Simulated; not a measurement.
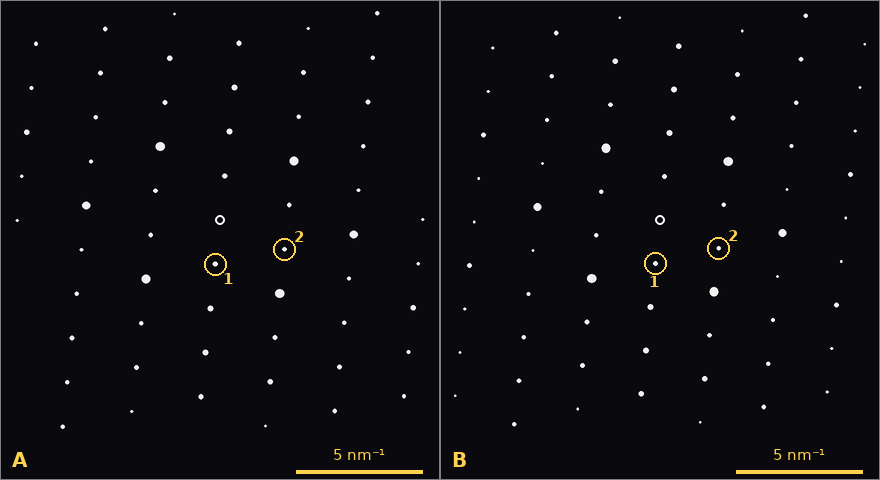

Kinematic electron diffraction patterns (200 kV, B = 0.5 Å², same scale) along [101] of the run's own cell, for the start and the end of one relaxation of NbSe2Cl2 with DFT, PAW plane waves, pbe. k mesh 4×4×3. The start is a generated model structure, and the relaxation ends in the nearest stationary point of its symmetry, not necessarily the ground state. Spot 1 is 0 -1 0 and spot 2 is 1 0 -1 in both.

Start structure:

```
Cl Nb Se
1.0
     6.41131    0.00000    0.00000
     3.20565   -5.66325    0.00000
     2.45617    0.00000   -6.37857
Cl Nb Se
4 2 4
Direct
  0.42910 0.58460 0.23470
  0.98630 0.58460 0.76530
  0.57090 0.41540 0.76530
  0.01370 0.41540 0.23470
  0.12950 0.74100 0.00000
  0.87050 0.25900 0.00000
  0.85320 0.00000 0.32420
  0.14680 0.00000 0.67580
  0.65590 0.00000 0.14770
  0.34410 0.00000 0.85230
```

Q: Which pattern belongs to the start structure, and which to the relaxed one?

A: A is the start: its cell gives d(1) = 5.663 Å, d(2) = 3.555 Å and an angle of 71.7°. B is the relaxed structure, with d(1) = 5.756 Å (+1.6 %), d(2) = 3.854 Å (+8.4 %) and 70.4°.

Q: What did the relaxation do to the structure and the energy?

A: The volume changed by +21.7 % to 28.19 Å³ an atom; with the mean shift removed, the atoms moved by up to 0.37 Å relative to the cell; the space group stayed C2/m (No. 12); the free energy fell by 190 meV an atom. Relaxed cell: a = 6.434 Å, b = 6.594 Å, c = 8.115 Å, α = 80.27°, β = 69.72°, γ = 60.80°.

The run behind this (10 atoms in its input) needed 9.8 min of wall time on 2 threads (processor not recorded). Launch command: `dft run input.yaml --threads 2 --pin off --max-ram 3584MiB --backend cpu --events-out ev --progress --plain --runs-dir out`. The program was a development build.
